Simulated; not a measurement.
**Ga2SSe monolayer in a perpendicular field**

Wanted: the out-of-plane response of the Ga2SSe monolayer. A positive field points along +c.

Method: plane-wave DFT, PBE-D3(BJ), built-in PAW (set soft_1); PAW set soft_1.

## 1. Starting point

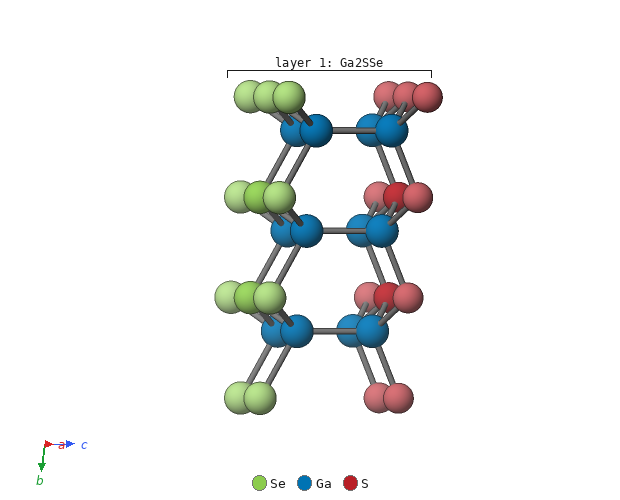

The starting structure, seen from the side, with the c axis across the page (selenium green, gallium blue, sulfur red). 1×2×1 cells are drawn. Some periodic images of atoms are drawn too.

The cell holds 4 atoms: 1 Se, 2 Ga and 1 S. Its edges and angles: a = 3.705 Å, b = 3.705 Å, c = 39.980 Å, α = 90.0°, β = 90.0°, γ = 120.0°. Vacuum lies along c.

## 2. Relaxing the slab

The starting cell is a guess, so the in-plane lattice and the atoms are relaxed first, with the slab cut off from its images along the normal.

input.yaml

```yaml
crystal:
  lattice:
    - [3.705, 0.0, 0.0]
    - [-1.8525, 3.208624121, 0.0]
    - [0.0, 0.0, 39.9796752993]
  atoms:
    - { symbol: Se, position: [0.3333333333, 0.6666666667, 0.4439755918] }
    - { symbol: Ga, position: [0.0, 0.0, 0.4738532182] }
    - { symbol: Ga, position: [0.0, 0.0, 0.5348842291] }
    - { symbol: S, position: [0.3333333333, 0.6666666667, 0.5560244082] }
  periodic: [true, true, false]
kpoints:
  mp_grid: { grid: [12, 12, 1] }
hamiltonian:
  xc: pbe
  dispersion: d3bj
  pseudopotentials: { kind: paw, paw: { folder: soft_1 } }
scf:
  occupations: { method: fermi_dirac, width: 0.05 }
  convergence: { dr2_threshold: 1.0e-09 }
relax:
  f_tol: 0.004
  max_steps: 90
  cell: {}
output:
  write_potential: true
  write_density: true
  volumetric_format: npy
```

Command:

```
> dft run input.yaml --threads 2 --pin off --max-ram 3072MiB --backend cpu --events-out ev --progress --plain --runs-dir out
```

Numbers of over 12 decimals in the logs are rounded to 6 here.

The log of the run:

```text
Warning: relax.cell: scf.convergence.dr2_threshold = 1e-9 eV is looser than the 1.90784173627e-10 eV advised for a relaxation that steers and ends on the stress (1e-10 eV for each atom of the cell: 4, times the square of relax.cell.stress_2d_tol = 0.05 N/m over 14.5 Å (the atoms' height at the walk's start and 5 Å past either face), 3.453e-2 GPa, over a crystal's default 0.05). What an SCF threshold leaves in a stress goes as its square root, and in the free energy as the threshold itself, and one threshold admits the most on a small cell: [figures from the program's tests cut] Set scf.convergence.dr2_threshold to 1.90784173627e-10 eV or tighter. [rest of the remark cut]
Engine: dft, x86_64-unknown-linux-gnu
Pseudopotentials: kind: paw
Pseudopotential: Se, paw, valence charge 16, recommended cutoff 420 eV (normal), soft_1/Se.paw
Pseudopotential: Ga, paw, valence charge 13, recommended cutoff 420 eV (normal), soft_1/Ga.paw
Pseudopotential: S, paw, valence charge 6, recommended cutoff 420 eV (normal), soft_1/S.paw
Functional definition: PBE
  parameter kappa = 0.804
  parameter beta = 0.066725
  exchange = pbe_x(kappa = kappa, mu = beta*pi^2/3)
  correlation = pbe_c(beta = beta)
Crystal: 4 atoms, lattice volume = 475.276 Å³
Basis set: ecut = 420 eV, 9313 PW (Γ), exchange–correlation on 50×50×540 points (8 copies of the dense FFT grid, shifted against one another)
Bands: 29, of which v1, the nominal top of the filled ones, is band 24 counted from 1 (23 counted from 0)
Symmetry: 6 space group operations
Space group: P3m1 (ITA 156), of the structure as read, at distance tolerance 7.8e-5 Å
k-points: 19 of 144 (time reversal used)
Non-local potential: Se, projectors of the file, l = 0: 2, l = 1: 2, l = 2: 3, l = 3: 1
Non-local potential: Ga, projectors of the file, l = 0: 2, l = 1: 2, l = 2: 3, l = 3: 1
Non-local potential: S, projectors of the file, l = 0: 2, l = 1: 2, l = 2: 1
PAW form: soft (Blöchl's): semilocal exchange-correlation on the pseudo side does not see the compensation charge
PAW one-centre angular grid: Se, 590 points (default); XC on 64 Gauss nodes
PAW one-centre angular grid: Ga, 590 points (default); XC on 64 Gauss nodes
PAW one-centre angular grid: S, 110 points (default); XC on 64 Gauss nodes
Initial density: superposition of atomic densities (neutral atoms: chi_scale 0, normalization atom)
Initial wavefunctions: pseudopotential atomic-orbital guess
Functional: x = pbe(κ = 0.804, μ = 0.219515), c = pbe(β = 0.066725)
SCF iter   1: F=—  HF=-13940.741002 eV  |F-HF|=—  |Δ(HF+E_count)|=         —  Δρ=1.77e-2  dr2=1.59e0  ethr=3.10e-3  ⟨swp⟩=14.2  Hψ=3804  notcnv=0
preconditioner: auto → Resta (q_TF=auto, 1.862 Å⁻¹)  ε∞=1.6  [insulator: Δε(μ)=1.939 eV  Ē_g=14.077 eV  σ=0.050 eV  W_gap=1.00  n_scr=22 (ndim 8)  ℏωp=10.5 eV  f_vac=0.787  D(μ)=0.00/eV (n_scr^D=0)  ε∞_Penn≈1.6  vacuum switching on, ρ_ref=1.4e-2 e/Å³]
SCF iter   2: F=—  HF=-13940.390910 eV  |F-HF|=—  |Δ(HF+E_count)|=   3.50e-1  Δρ=9.08e-3  dr2=3.52e-1  ethr=3.10e-3  ⟨swp⟩=4.2  Hψ=1229  notcnv=0  defer=15
SCF iter   3: F=—  HF=-13940.419056 eV  |F-HF|=—  |Δ(HF+E_count)|=   2.81e-2  Δρ=4.57e-3  dr2=4.55e-1  ethr=7.34e-4  ⟨swp⟩=5.3  Hψ=1395  notcnv=0  defer=15
SCF iter   4: F=—  HF=-13940.384435 eV  |F-HF|=—  |Δ(HF+E_count)|=   3.46e-2  Δρ=2.24e-3  dr2=1.50e-1  ethr=7.34e-4  ⟨swp⟩=4.7  Hψ=999  notcnv=0  defer=14
SCF iter   5: F=—  HF=-13940.366985 eV  |F-HF|=—  |Δ(HF+E_count)|=   1.75e-2  Δρ=9.52e-4  dr2=3.97e-3  ethr=3.13e-4  ⟨swp⟩=3.8  Hψ=995  notcnv=0  defer=14
SCF iter   6: F=—  HF=-13940.367335 eV  |F-HF|=—  |Δ(HF+E_count)|=   3.50e-4  Δρ=3.45e-4  dr2=3.78e-4  ethr=8.28e-6  ⟨swp⟩=2.9  Hψ=1013  notcnv=0  defer=13
SCF iter   7: F=—  HF=-13940.367354 eV  |F-HF|=—  |Δ(HF+E_count)|=   1.93e-5  Δρ=1.04e-4  dr2=3.15e-5  ethr=7.88e-7  ⟨swp⟩=3.1  Hψ=1104  notcnv=0  defer=13
SCF iter   8: F=—  HF=-13940.367415 eV  |F-HF|=—  |Δ(HF+E_count)|=   6.06e-5  Δρ=2.74e-5  dr2=7.11e-6  ethr=6.56e-8  ⟨swp⟩=2.9  Hψ=984  notcnv=0  defer=13
SCF iter   9: F=—  HF=-13940.367417 eV  |F-HF|=—  |Δ(HF+E_count)|=   2.52e-6  Δρ=1.20e-5  dr2=5.44e-7  ethr=1.48e-8  ⟨swp⟩=3.5  Hψ=1019  notcnv=0  defer=13
SCF iter  10: F=—  HF=-13940.367427 eV  |F-HF|=—  |Δ(HF+E_count)|=   9.83e-6  Δρ=3.70e-6  dr2=9.58e-8  ethr=1.13e-9  ⟨swp⟩=3.3  Hψ=1162  notcnv=0  defer=12
SCF iter  11: F=—  HF=-13940.367427 eV  |F-HF|=—  |Δ(HF+E_count)|=   7.39e-8  Δρ=2.10e-6  dr2=2.11e-8  ethr=2.00e-10  ⟨swp⟩=2.5  Hψ=981  notcnv=0  defer=12
SCF iter  12: F=—  HF=-13940.367427 eV  |F-HF|=—  |Δ(HF+E_count)|=   1.38e-8  Δρ=4.15e-7  dr2=3.31e-9  ethr=4.39e-11  ⟨swp⟩=2.8  Hψ=968  notcnv=0  defer=12
SCF iter  13: F=—  HF=-13940.367427 eV  |F-HF|=—  |Δ(HF+E_count)|=  4.66e-10  Δρ=3.05e-7  dr2=4.89e-9  ethr=2.08e-12  ⟨swp⟩=12.2  Hψ=4315  notcnv=0
SCF iter  14: F=-13940.367427 eV  HF=-13940.367427 eV  |F-HF|=4.60e-10  |Δ(HF+E_count)|=  3.87e-10  Δρ=1.30e-7  dr2=3.62e-10  ethr=2.08e-12  ⟨swp⟩=8.4  Hψ=3526  notcnv=0
SCF 1 converged in 14 iterations: F = -13940.367427 eV  dr2 = 3.62e-10
  greatest PAW one-centre occupation: 1.000 electrons in one spin orbital (limit 2), on the Se atom at site 0 (counted from 0), in its partial waves of l = 2
relax step   1: F+E_penalty+E_count = -13940.36742696 eV  Δ(F+E_penalty+E_count) = +0.000e0 eV  max|allowed force component| = 1.386e0 eV/Å  Δτ_max = 0.0000 Å  P = +1.763 N/m  Ω = 475.276 Å³  fix = [c, alpha, beta]  reactions: c +0.000 N/m  (14 SCF iters, accepted)
Crystal: 4 atoms, lattice volume = 466.967 Å³
Basis set: ecut = 420 eV, 9109 PW (Γ), exchange–correlation on 50×50×540 points (8 copies of the dense FFT grid, shifted against one another)
Initial density: handed on by an earlier stage of this run
Initial wavefunctions: those handed on with the density
iter 1 solved again at ethr=2.17e-4 eV; its pass at ethr=3.10e-3 eV (dr2=1.04e-1 eV) is discarded
SCF iter   1: F=—  HF=-13940.526251 eV  |F-HF|=—  |Δ(HF+E_count)|=         —  Δρ=3.16e-3  dr2=9.99e-2  ethr=2.17e-4  ⟨swp⟩=2.4  Hψ=3828  notcnv=0
preconditioner: auto → Resta (q_TF=auto, 1.867 Å⁻¹)  ε∞=1.6  [insulator: Δε(μ)=2.061 eV  Ē_g=14.258 eV  σ=0.050 eV  W_gap=1.00  n_scr=22 (ndim 8)  ℏωp=10.6 eV  f_vac=0.786  D(μ)=0.00/eV (n_scr^D=0)  ε∞_Penn≈1.6  vacuum switching on, ρ_ref=1.5e-2 e/Å³]
SCF iter   2: F=—  HF=-13940.527131 eV  |F-HF|=—  |Δ(HF+E_count)|=   8.80e-4  Δρ=2.36e-3  dr2=1.54e-1  ethr=2.08e-4  ⟨swp⟩=5.9  Hψ=1110  notcnv=0  defer=2
SCF iter   3: F=—  HF=-13940.510906 eV  |F-HF|=—  |Δ(HF+E_count)|=   1.62e-2  Δρ=1.34e-3  dr2=1.93e-2  ethr=2.08e-4  ⟨swp⟩=5.2  Hψ=1021  notcnv=0  defer=15
[...]
preconditioner: auto → Resta (q_TF=auto, 1.866 Å⁻¹)  ε∞=1.6  [insulator: Δε(μ)=2.257 eV  Ē_g=14.253 eV  σ=0.050 eV  W_gap=1.00  n_scr=22 (ndim 8)  ℏωp=10.6 eV  f_vac=0.788  D(μ)=0.00/eV (n_scr^D=0)  ε∞_Penn≈1.6  vacuum switching on, ρ_ref=1.5e-2 e/Å³]
SCF iter   2: F=—  HF=-13940.512147 eV  |F-HF|=—  |Δ(HF+E_count)|=   9.89e-4  Δρ=5.89e-4  dr2=1.43e-2  ethr=9.62e-6  ⟨swp⟩=3.7  Hψ=856  notcnv=0  recentre
SCF iter   3: F=—  HF=-13940.510610 eV  |F-HF|=—  |Δ(HF+E_count)|=   1.54e-3  Δρ=3.22e-4  dr2=6.29e-4  ethr=9.62e-6  ⟨swp⟩=3.6  Hψ=926  notcnv=0
SCF iter   4: F=—  HF=-13940.510515 eV  |F-HF|=—  |Δ(HF+E_count)|=   9.53e-5  Δρ=4.75e-5  dr2=1.48e-5  ethr=1.31e-6  ⟨swp⟩=2.1  Hψ=928  notcnv=0  defer=1
SCF iter   5: F=—  HF=-13940.510538 eV  |F-HF|=—  |Δ(HF+E_count)|=   2.27e-5  Δρ=2.06e-5  dr2=1.93e-6  ethr=3.08e-8  ⟨swp⟩=3.4  Hψ=1211  notcnv=0  defer=1
SCF iter   6: F=—  HF=-13940.510549 eV  |F-HF|=—  |Δ(HF+E_count)|=   1.08e-5  Δρ=8.71e-6  dr2=2.56e-7  ethr=4.03e-9  ⟨swp⟩=2.2  Hψ=1007  notcnv=0  defer=1
SCF iter   7: F=—  HF=-13940.510549 eV  |F-HF|=—  |Δ(HF+E_count)|=   8.20e-8  Δρ=1.85e-6  dr2=1.76e-8  ethr=5.34e-10  ⟨swp⟩=3.4  Hψ=951  notcnv=0  defer=1
SCF iter   8: F=—  HF=-13940.510549 eV  |F-HF|=—  |Δ(HF+E_count)|=   9.53e-9  Δρ=7.12e-7  dr2=1.47e-9  ethr=3.67e-11  ⟨swp⟩=3.1  Hψ=1103  notcnv=0  defer=1
SCF iter   9: F=-13940.510549 eV  HF=-13940.510549 eV  |F-HF|=3.69e-10  |Δ(HF+E_count)|=   1.05e-9  Δρ=2.92e-7  dr2=2.42e-10  ethr=2.08e-12  ⟨swp⟩=10.5  Hψ=4137  notcnv=0
SCF 3 converged in 9 iterations: F = -13940.510549 eV  dr2 = 2.42e-10
relax step   3: F+E_penalty+E_count = -13940.51054860 eV  Δ(F+E_penalty+E_count) = -2.472e-3 eV  max|allowed force component| = 3.881e-2 eV/Å  Δτ_max = 0.0122 Å  P = +0.130 N/m  Ω = 468.383 Å³  energy of the carried Pulay correction = +2.439e-4 eV  fix = [c, alpha, beta]  reactions: c +0.000 N/m  (9 SCF iters, accepted)
[...]
relax step   4: F+E_penalty+E_count = -13940.51065781 eV  Δ(F+E_penalty+E_count) = -1.092e-4 eV  max|allowed force component| = 1.007e-2 eV/Å  Δτ_max = 0.0017 Å  P = +0.057 N/m  Ω = 468.930 Å³  energy of the carried Pulay correction = +2.245e-4 eV  fix = [c, alpha, beta]  reactions: c +0.000 N/m  (7 SCF iters, accepted)
[...]
relax step   5: F+E_penalty+E_count = -13940.51065875 eV  Δ(F+E_penalty+E_count) = -9.393e-7 eV  max|allowed force component| = 6.943e-3 eV/Å  Δτ_max = 0.0006 Å  P = -0.001 N/m  Ω = 469.392 Å³  energy of the carried Pulay correction = +2.080e-4 eV  fix = [c, alpha, beta]  reactions: c -0.000 N/m  (7 SCF iters, accepted)
[...]
relax step   6: F+E_penalty+E_count = -13940.51066323 eV  Δ(F+E_penalty+E_count) = -4.480e-6 eV  max|allowed force component| = 6.103e-4 eV/Å  Δτ_max = 0.0004 Å  P = -0.001 N/m  Ω = 469.327 Å³  energy of the carried Pulay correction = +2.103e-4 eV  fix = [c, alpha, beta]  reactions: c -0.000 N/m  (5 SCF iters, accepted)
Initial wavefunctions: pseudopotential atomic-orbital guess (no wavefunctions were taken with the density)
iter 1 solved again at ethr=1.74e-6 eV; its pass at ethr=3.10e-3 eV (dr2=8.35e-4 eV) is discarded
SCF iter   1: F=—  HF=-13940.510411 eV  |F-HF|=—  |Δ(HF+E_count)|=         —  Δρ=8.62e-6  dr2=2.03e-7  ethr=1.74e-6  ⟨swp⟩=4.4  Hψ=5462  notcnv=0
eigensolver tolerance schedule: the retry pair's looser diagonalisation over-reported the residual by 4120.59 of it (diagonalisation noise at an unbounded share of the residual, at the tolerance the schedule requests for it); recorded, not acted on — ethr = c·dr2/N_el stays at c = 1.0e-1
SCF iter   2: F=—  HF=-13940.510453 eV  |F-HF|=—  |Δ(HF+E_count)|=   4.24e-5  Δρ=7.32e-6  dr2=2.32e-7  ethr=4.22e-10  ⟨swp⟩=5.1  Hψ=2061  notcnv=0
SCF iter   3: F=—  HF=-13940.510453 eV  |F-HF|=—  |Δ(HF+E_count)|=   2.75e-8  Δρ=2.85e-6  dr2=8.40e-8  ethr=4.22e-10  ⟨swp⟩=2.8  Hψ=950  notcnv=0
SCF iter   4: F=—  HF=-13940.510453 eV  |F-HF|=—  |Δ(HF+E_count)|=   8.90e-9  Δρ=1.81e-6  dr2=1.47e-7  ethr=1.75e-10  ⟨swp⟩=3.1  Hψ=796  notcnv=0
SCF iter   5: F=—  HF=-13940.510453 eV  |F-HF|=—  |Δ(HF+E_count)|=   1.64e-8  Δρ=5.75e-7  dr2=1.38e-8  ethr=1.75e-10  ⟨swp⟩=2.4  Hψ=662  notcnv=0
SCF iter   6: F=-13940.510453 eV  HF=-13940.510453 eV  |F-HF|=5.24e-10  |Δ(HF+E_count)|=   1.75e-9  Δρ=2.74e-7  dr2=7.28e-10  ethr=2.08e-12  ⟨swp⟩=13.3  Hψ=5112  notcnv=0
SCF 7 converged in 6 iterations: F = -13940.510453 eV  dr2 = 7.28e-10
relax step   7: F+E_penalty+E_count = -13940.51045344 eV  Δ(F+E_penalty+E_count) = +2.098e-4 eV  max|allowed force component| = 5.921e-4 eV/Å  Δτ_max = 0.0000 Å  P = -0.000 N/m  Ω = 469.327 Å³  fix = [c, alpha, beta]  reactions: c -0.000 N/m  stress off target by 2.69e-4 N/m on what of the cell is left free  SCF on the basis re-selected at this cell (its energy is not comparable with the rows above)  (6 SCF iters)
basis re-selected at this cell: Δ(F+E_penalty+E_count) = +2.098e-4 eV, ΔP = +0.000 N/m vs the last step (what re-selecting the basis moved, of the pressure what is left beyond the Pulay correction that the steps carried, after the strain that the cell walked since its last selection, with what the two solves' SCF thresholds leave and, on support functions, any second-order correction that the steps lacked; it is no m [...]
SCF converged after 6 iterations
Free energy (F): -13940.510453 eV
Harris-Foulkes:  -13940.510453 eV  (|F-HF|=5.24e-10)
Internal energy: -13940.510453 eV  (E = F + TS)
E sigma→0 (E₀):  -13940.510453 eV
Fermi energy:    -4.852494 eV
--- Per-component energies (eV) ---
  E_band       = -1128.098821
  E_kinetic    = 438.688762
  E_local      = -146018.256378  (includes V_loc(G=0)·N_el)
  E_nonlocal   = -506.452875
  E_hartree    = 73126.118522
  E_xc         = -300.047381
  E_vxc        = -284.096556  (∫ρ·V_xc dr)
  E_paw        = -6720.731347  (= ΣΔE_a)
  E_vpaw       = -1010.221351  (= ΣTr[D̂ρ^β])
  E_aug_tail   = -0.000794  (compensation charges beyond the density's cutoff)
  E_ewald      = 66041.032488
  E_disp       = -0.861450  (pairwise vdW)
  E_smearing   = -0.000000  (= −TS)
  E_closure    = 0.000000  (closes the sum)
  Σ components = -13940.510453   (vs F -13940.510453, Δ=0.00e0)
--- Forces (eV/Å), atoms counted from 1 ---
  atom   1  Se     0.00000000     0.00000000     0.00037475
  atom   2  Ga     0.00000000     0.00000000    -0.00032615
  atom   3  Ga     0.00000000     0.00000000     0.00054719
  atom   4  S      0.00000000     0.00000000    -0.00059083
  max |Σ_I F_I| component: 4.97e-6 eV/Å
--- 2D stress c σ (N/m, compression-positive) ---
       -0.000269       0.000000      -0.000000
       -0.000000      -0.000269       0.000000
       -0.000000       0.000000      -0.000000
  P = ½ c Tr σ = -0.0003 N/m
--- Band table (eV; the first three rows and the last of 19) ---
  k-point 0: bands = [... 20 lower, -7.1197, -6.1542, -6.1388, -6.1388, -3.7960, -2.6175, -0.9564, -0.9564, ... 1 higher]
  k-point 1: bands = [... 20 lower, -7.2176, -6.7424, -6.2605, -6.0729, -3.3791, -2.1889, -1.2835 (-1.2835°), -0.8234, ... 1 higher]
  k-point 2: bands = [... 20 lower, -7.7322, -7.4648, -6.5600, -6.0507, -2.8261, -2.3255, -0.9868 (-0.9868°), -0.5435, ... 1 higher]
  k-point 18: bands = [... 20 lower, -9.5117, -8.1725, -7.4791, -7.4754, -3.3653, -2.4254, -1.1841, -0.3561, ... 1 higher]
  ° read free of the cell's end (the report's vacuum.weakly_bound_levels)
--- Relaxed structure (6 steps of the walk, 6 accepted, 1 SCFs on fresh bases) ---
  F+E_penalty+E_count = -13940.51045344 eV   max|allowed force component| = 5.921e-4 eV/Å   (the final SCF, on the basis selected at the relaxed cell)
  cell:  # Å, volume = 469.3272 Å³
    - [3.681738, 0.0, 0]
    - [-1.840869, 3.188479, 0]
    - [0, 0, 39.9796752993]
  atoms:
    - { symbol: Se, position: [0.333333, 0.666667, 0.442081] }
    - { symbol: Ga, position: [-1.6718183185913569e-18, -3.700743415524894e-17, 0.472645] }
    - { symbol: Ga, position: [-1.404498992553302e-18, -3.700743415524894e-17, 0.533869] }
    - { symbol: S, position: [0.333333, 0.666667, 0.560143] }
```

The job ended after 75 s (2 threads of Intel Xeon Platinum 8375C at 2.90GHz (Ice Lake), shared host; peak memory 0.96 GiB).

Step by step:

```csv
step,energy less that of the first step (eV),largest force component (eV/Å),volume (Å³)
1,0.0000,1.3865,475.28
2,-0.1406,0.2048,466.97
3,-0.1431,0.0388,468.38
4,-0.1432,0.0101,468.93
5,-0.1432,0.0069,469.39
6,-0.1432,0.0006,469.33
7*,-0.1430,0.0006,469.33
```

Relaxation steps marked * repeat the geometry before them on a plane-wave basis chosen anew for their cell, so energy and pressure can jump there.

Forces are held to the 6 operations that the run works with; a distortion that breaks them can't arise in this run.

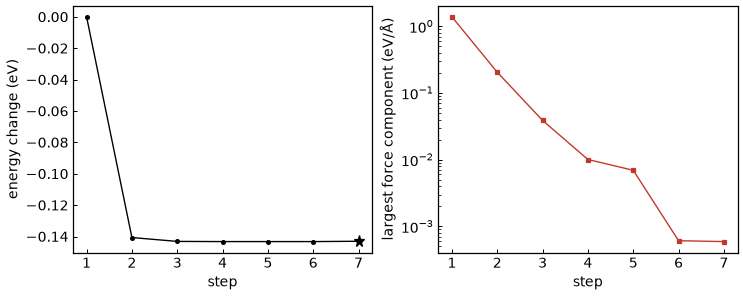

Energy and largest force along the relaxation. Stars mark steps on a basis chosen anew.

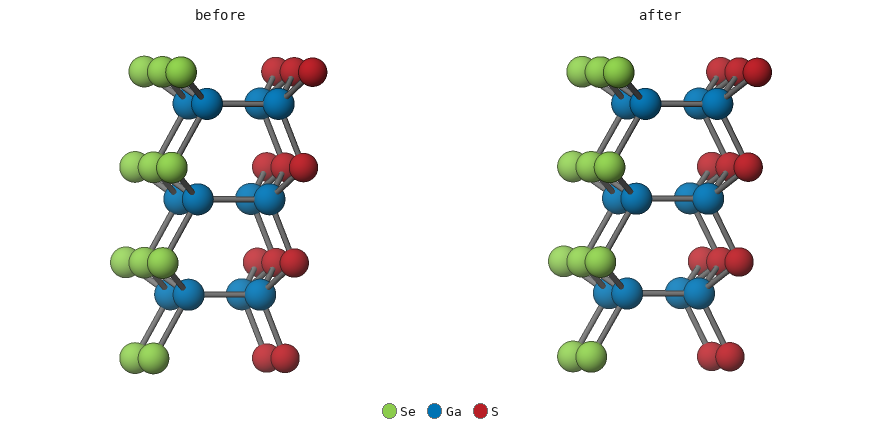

The structure before and after the relaxation, drawn at the same scale.

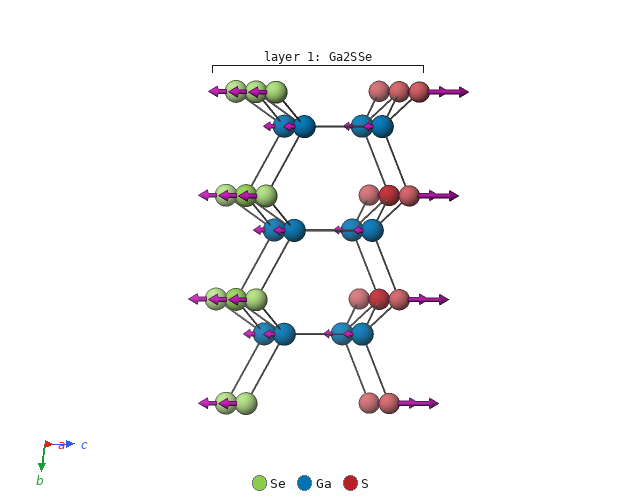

Displacements in the relaxation, exaggerated, measured against the changing cell; the longest in the cell stands for 0.16 Å. 1×2×1 cells are drawn. Some periodic images of atoms are drawn too.

```csv
cell as run,before,after,change
a (Å),3.705,3.682,-0.6 %
b (Å),3.705,3.682,-0.6 %
```

The atoms that moved most (Å, along periodic axes as changes of fractional coordinates times the final cell, across vacuum about the mean position):

```csv
atom,dx,dy,dz,length
S4,0.000,0.000,0.165,0.165
Se1,0.000,0.000,-0.076,0.076
Ga2,0.000,0.000,-0.048,0.048
Ga3,0.000,0.000,-0.041,0.041
```

Final coordinates:

```xyz
4
Lattice="3.6817 0.0000 0.0000 -1.8409 3.1885 0.0000 0.0000 0.0000 39.9797" Properties=species:S:1:pos:R:3
Se    0.0000    2.1257   17.6742
Ga    0.0000    0.0000   18.8962
Ga    0.0000    0.0000   21.3439
S     0.0000    2.1257   22.3943
```

Numbers from this step:

| Item | Value |
| --- | --- |
| gap on the k-mesh | 2.246 eV |

The lattice constant a goes from 3.705 to 3.682 Å.

[end of part 1 of 2]

[Logs are printed without paths, hosts, clocks, repeated set-up lines and the standing remarks that a program may print on its own settings, such as how far it seeks lower states.]

[Hosts, paths, dates, database ids (printed as entryN), source tags and the programs' standing remarks are cut or masked in the printed files.]

[Maps of the electrostatic potential energy from the program leave out the sawtooth potential of an applied field or a dipole correction, so their vacuum need not be flat; planar profiles and work functions include it.]
